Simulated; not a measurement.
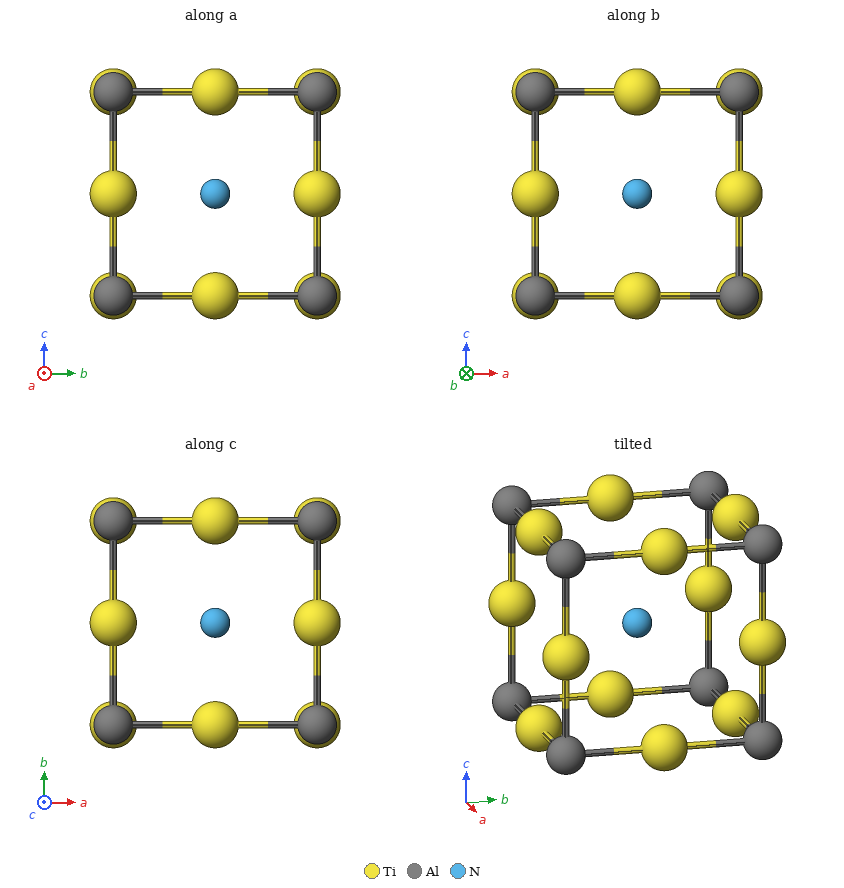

Ball-and-stick model, viewed along the a axis, along the b axis, along the c axis and slightly off an axis. One conventional unit cell is framed, with atoms on its boundary repeated.

Lattice parameters: a = 4.669 Å, b = 4.669 Å, c = 4.669 Å, α = 90.00°, β = 90.00°, γ = 90.00°. Put a along x and b in the xy plane.

**Record the structure as a POSCAR file.**

```
Ti Al N
1.0
     4.669    0.000    0.000
     0.000    4.669    0.000
     0.000    0.000    4.669
Ti Al N
3 1 1
Direct
  0.5000 0.0000 0.0000
  0.0000 0.5000 0.0000
  0.0000 0.0000 0.5000
  0.0000 0.0000 0.0000
  0.5000 0.5000 0.5000
```

Origin of the cell: a random cell made by a generator, so it need not be a real form of the compound. Earlier steps of the study may have refined or changed the cell and positions. The program was used for an electronic-structure calculation on it.

The run behind this (5 atoms in its input, 2 SCF iterations) took 58 s on one thread of Intel Xeon 6975P-C (Granite Rapids), with a peak memory of 0.56 GiB. The host was shared with other jobs. The program was a development build.
